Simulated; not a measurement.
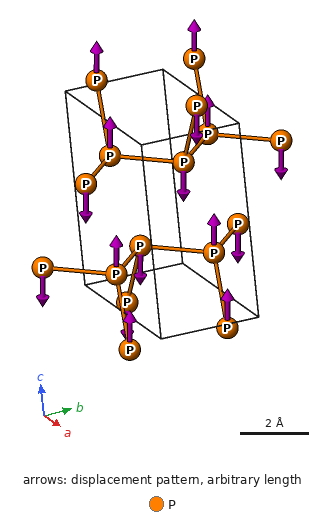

The lowest optical mode of crystalline P (a generated structure), space group P2/m (No. 10), at the zone centre. The purple arrows give the relative displacements of the atoms. The picture is a ball-and-stick view of the cell of the calculation, seen from a free direction.

These are results of an electronic-structure code, DFT PBE, scalar-relativistic, plane waves, PAW, not measurements.

Input file:
```yaml
crystal:
  lattice:
    - [4.5915119279, 0.0, 0.0480117385]
    - [0.0, 3.3052910886, 0.0]
    - [-1.2524118985, 0.0, 5.7767368494]
  atoms:
    - { symbol: P, position: [0.5409181341, 0.0, 0.8171511913] }
    - { symbol: P, position: [0.1339663175, 0.5, 0.1830658696] }
    - { symbol: P, position: [0.4590818659, 0.0, 0.1828488087] }
    - { symbol: P, position: [0.8660336825, 0.5, 0.8169341304] }
basis:
  ecutwfc: 420
kpoints:
  mp_grid: { grid: [8, 10, 6] }
hamiltonian:
  xc: pbe
scf:
  occupations: { method: fixed }
output:
  eigenvalues: true
phonons:
  method: dfpt
  dielectric: true
  rigid_motions: translations
  eigenvectors: true
  qmesh: [2, 2, 1]
  temperatures: { t_max: 1000, t_step: 100 }
  qpath:
    path:
      - [0.0, 0.0, 0.0]
      - [0.0, 0.5, 0.0]
      - [0.0, 0.5, 0.5]
      - [0.0, 0.0, 0.5]
      - [0.0, 0.0, 0.0]
      - [-0.5, 0.0, 0.5]
      - [-0.5, 0.5, 0.5]
      - [0.0, 0.5, 0.0]
      - [-0.5, 0.5, 0.0]
      - [-0.5, 0.0, 0.0]
      - [0.0, 0.0, 0.0]
    npoints: 8
```

Command:
```bash
dft run input.yaml --threads 1 --pin off --max-ram 2560MiB --backend cpu --events-out ev --progress --plain --runs-dir out
```

Frequencies are those without the non-analytic (LO–TO) term.

Is the structure stable against all modes at this point?

Answer. Yes: this softest mode has a real frequency, and so have all others here. That speaks for this wave vector alone: the rest of the zone isn't judged here. This is the B_u mode at 136 cm⁻¹, the lowest optical level, infrared-active by symmetry. The P (2m) sublattice moves against the P (2n) sublattice, along [1 0 3]; the P–P bond lengths don't change to first order, so for these it is a bending, tilting or sliding motion. Its infrared intensity is 0.89 (D/Å)²/amu.

Run time: the PBE phonon run behind this took 13 min of wall time on one thread of Arm Neoverse V1, with a peak memory of 1.5 GiB. The host was shared, and the program was a development build.
